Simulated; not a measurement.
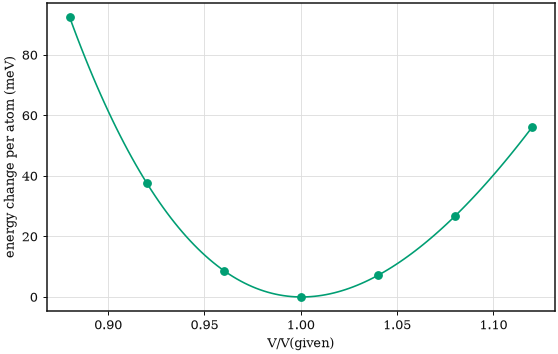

Plotted: energy change per atom against V/V(given).

Computed with an electronic-structure code: plane-wave DFT, scalar-relativistic PAW made under PBE with cores redone for the functional, no dispersion; the given relaxed cell is scaled uniformly, energy at zero smearing counts from the unscaled cell, pressure at the given Fermi-Dirac smearing is positive in compression. Level: revPBE, no spin polarisation.

For which of these solids was it computed?
A. Cu, Fm-3m (No. 225), 12.3 Å³/atom
B. Sr, Im-3m (No. 229), 57.1 Å³/atom
C. Os, Fd-3m (No. 227), 21.6 Å³/atom

A, Cu: energy change per atom from 0.00 meV to 92.46 meV, V0 12.26 Å³/atom, B0 129 GPa. The others give: Os, energy change per atom from 0 meV to 243 meV, V0 21.63 Å³/atom, B0 198 GPa; Sr, energy change per atom from 0.00 meV to 28.88 meV, V0 56.74 Å³/atom, B0 10.4 GPa.

Timing: 21 timed runs behind this (revPBE equation of state) took 0.57 to 1.9 s of wall time each (median 1.1 s), on 2 to 4 threads (processor not recorded). The program was a development build.
